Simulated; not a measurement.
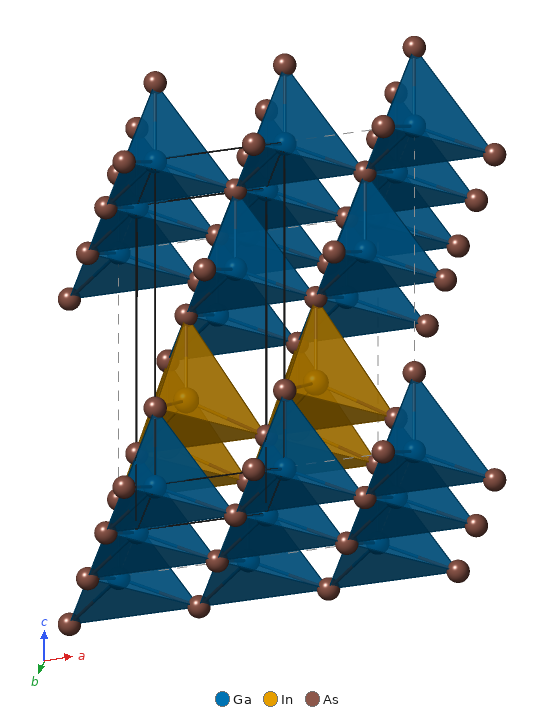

A polyhedral rendering, viewed from a general direction. The structure is repeated 2×2×1 times; solid lines mark one conventional unit cell. A few atoms beyond the faces are included.

InGa$_{2}$As$_{3}$, space group P3m1 (No. 156), a = 4.11 Å, b = 4.11 Å, c = 10.09 Å, α = 90.00°, β = 90.00°, γ = 120.00°.

Setup: difference of finished runs, DFT, HSE06, plane waves, PAW; a cutoff energy of 420 eV.

Metal or not?

A semiconductor at this level, with a gap of 0.65 eV.

Provenance: a structure type filled with these elements by a generator (whether the compound takes this form wasn't checked). Earlier steps of the study, as a rule a relaxation of our own, may have changed the cell and positions, so they can lie some per cent off the listed ones. The program was used for an electronic-structure calculation on it.
